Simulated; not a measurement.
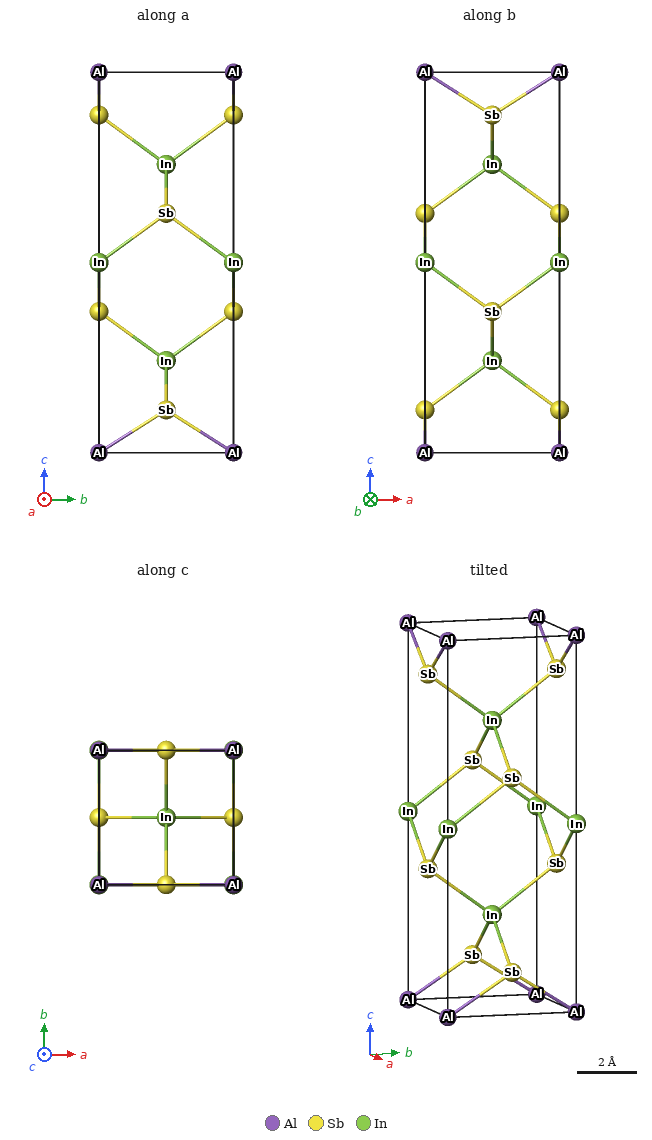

Drawn in the ball-and-stick manner and seen along the a axis, along the b axis, along the c axis and slightly off an axis. Atoms at the boundary of the conventional unit cell (the box) are drawn once for each face, edge or corner they touch.

Lattice parameters: a = 4.6201 Å, b = 4.6201 Å, c = 13.0587 Å, α = 90.000°, β = 90.000°, γ = 90.000°.

**Write down what is shown as a CIF in P1 with every atom of the cell, with free fractional coordinates to two decimals.**

```cif
data_structure
_symmetry_space_group_name_H-M 'P 1'
_symmetry_Int_Tables_number 1
_cell_length_a 4.6201
_cell_length_b 4.6201
_cell_length_c 13.0587
_cell_angle_alpha 90.000
_cell_angle_beta 90.000
_cell_angle_gamma 90.000
_cell_volume 278.75
loop_
_atom_site_label
_atom_site_type_symbol
_atom_site_fract_x
_atom_site_fract_y
_atom_site_fract_z
_atom_site_occupancy
Al1 Al 0.00 0.00 0.00 1
Sb1 Sb 0.00 0.50 0.11 1
In1 In 0.50 0.50 0.24 1
Sb2 Sb 0.50 0.00 0.37 1
In2 In 0.00 0.00 0.50 1
Sb3 Sb 0.00 0.50 0.63 1
In3 In 0.50 0.50 0.76 1
Sb4 Sb 0.50 0.00 0.89 1
```

The structure was taken from a structure type filled with these elements by a generator (whether the compound takes this form wasn't checked). It is drawn as it came out of a relaxation with DFT, PBE, plane waves, PAW.

Timing: the PBE relaxation behind this (8 atoms in its input) took 14 s of wall time on 4 threads of Intel Xeon 6975P-C (Granite Rapids), with a peak memory of 0.89 GiB. The command was `dft run input.yaml --threads 4 --pin off --max-ram 6451MiB --backend cpu --events-out ev --progress --plain --runs-dir out`. The host was shared with other jobs. The program was a development build.
